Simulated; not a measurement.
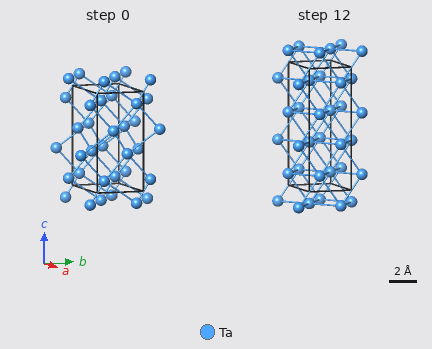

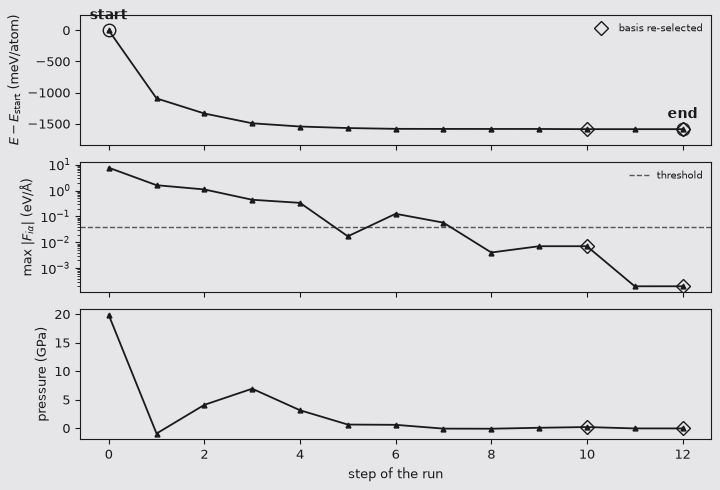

First and last geometry of a relaxation of crystalline Ta (built on the iodine_64 type) (coarse preliminary run), with the history of the run. A ball-and-stick model of the conventional cell (2 times the calculation's cell), seen slightly off an axis. Lengths and directions refer to the drawn axes.

Case: iodine type (Cmce, No. 64).

All numbers below come from an electronic-structure code, DFT PBE, scalar-relativistic, plane waves, PAW.

Input
```yaml
crystal:
  lattice:
    - [2.7922747574, -1.8454800085, 0.0]
    - [2.7922747574, 1.8454800085, 0.0]
    - [0.0, 0.0, 7.5281728814]
  atoms:
    - { symbol: Ta, position: [0.85, 0.15, 0.117] }
    - { symbol: Ta, position: [0.65, 0.35, 0.617] }
    - { symbol: Ta, position: [0.15, 0.85, 0.883] }
    - { symbol: Ta, position: [0.35, 0.65, 0.383] }
basis:
  ecutwfc: 420
kpoints:
  mp_grid: { grid: [6, 6, 2] }
hamiltonian:
  xc: pbe
scf:
  occupations: { method: gaussian, width: 0.1 }
  lower_state_search: "off"
output:
  forces: true
  stress: true
  eigenvalues: true
relax:
  adjacent_minimum: "off"
  f_tol: 0.04
  max_steps: 70
  cell: { stress_tol: 0.4 }
```

**What do the curves and the structures tell?**

It converged. After 10 accepted moves (12 points after the start) the energy has fallen by 1586 meV per atom. The largest force component goes from 7.6 to 0.0002 eV/Å. The pressure goes from 19.87 to −0.03 GPa. At 2 points the geometry stayed and the basis and grid were re-selected for the new cell (energy shift of 3.1 meV per atom at most each time). The largest moves relative to the cell, 0.34 Å, are those of Ta1, Ta2, Ta3 and Ta4. Ta4 goes roughly along +b. Cell: a 5.585 → 4.696 Å (−15.9 %), b 3.691 → 3.360 Å (−9.0 %), c 7.528 → 9.309 Å (+23.7 %). Volume −5.3 %. Some distances before and after: Ta1–Ta3 2.081 → 2.871 Å, Ta1–Ta1 3.347 → 2.887 Å, Ta1–Ta1 (another image) 3.691 → 3.360 Å, Ta1–Ta3 (another image) 3.127 → 2.870 Å. Bond angles that change, for instance: Ta3–Ta1–Ta4 81.6° → 108.3°, Ta3–Ta1–Ta3 87.9° → 71.7°, Ta4–Ta1–Ta4 85.3° → 71.7°. The space group (tolerance 0.01 Å) goes from Cmce (No. 64) to Fmmm (No. 69). The run took of the order of 20 core-seconds on a shared host.

```json
{"step": "0", "E − E(0), meV/atom": "0.00", "largest force component, eV/Å": "7.5718", "pressure, GPa": "19.87", "volume, Å³/atom": "19.397", "note": ""}
{"step": "1", "E − E(0), meV/atom": "-1092.13", "largest force component, eV/Å": "1.6023", "pressure, GPa": "-0.93", "volume, Å³/atom": "19.421", "note": ""}
{"step": "2", "E − E(0), meV/atom": "-1334.34", "largest force component, eV/Å": "1.0985", "pressure, GPa": "4.10", "volume, Å³/atom": "18.419", "note": ""}
{"step": "3", "E − E(0), meV/atom": "-1491.41", "largest force component, eV/Å": "0.4392", "pressure, GPa": "6.93", "volume, Å³/atom": "17.994", "note": ""}
{"step": "4", "E − E(0), meV/atom": "-1543.37", "largest force component, eV/Å": "0.3340", "pressure, GPa": "3.16", "volume, Å³/atom": "18.214", "note": ""}
{"step": "5", "E − E(0), meV/atom": "-1567.92", "largest force component, eV/Å": "0.0171", "pressure, GPa": "0.65", "volume, Å³/atom": "18.386", "note": ""}
{"step": "6", "E − E(0), meV/atom": "-1580.80", "largest force component, eV/Å": "0.1264", "pressure, GPa": "0.60", "volume, Å³/atom": "18.293", "note": ""}
{"step": "7", "E − E(0), meV/atom": "-1581.95", "largest force component, eV/Å": "0.0575", "pressure, GPa": "-0.07", "volume, Å³/atom": "18.362", "note": ""}
{"step": "8", "E − E(0), meV/atom": "-1582.52", "largest force component, eV/Å": "0.0041", "pressure, GPa": "-0.08", "volume, Å³/atom": "18.358", "note": ""}
{"step": "9", "E − E(0), meV/atom": "-1582.74", "largest force component, eV/Å": "0.0071", "pressure, GPa": "0.08", "volume, Å³/atom": "18.344", "note": ""}
{"step": "10", "E − E(0), meV/atom": "-1585.87", "largest force component, eV/Å": "0.0071", "pressure, GPa": "0.21", "volume, Å³/atom": "18.344", "note": "same geometry, new basis"}
{"step": "11", "E − E(0), meV/atom": "-1585.93", "largest force component, eV/Å": "0.0002", "pressure, GPa": "-0.03", "volume, Å³/atom": "18.362", "note": ""}
{"step": "12", "E − E(0), meV/atom": "-1585.94", "largest force component, eV/Å": "0.0002", "pressure, GPa": "-0.03", "volume, Å³/atom": "18.362", "note": "same geometry, new basis"}
```

Limits of the set-up: the k-point mesh may be coarse for a cell with partly filled bands.
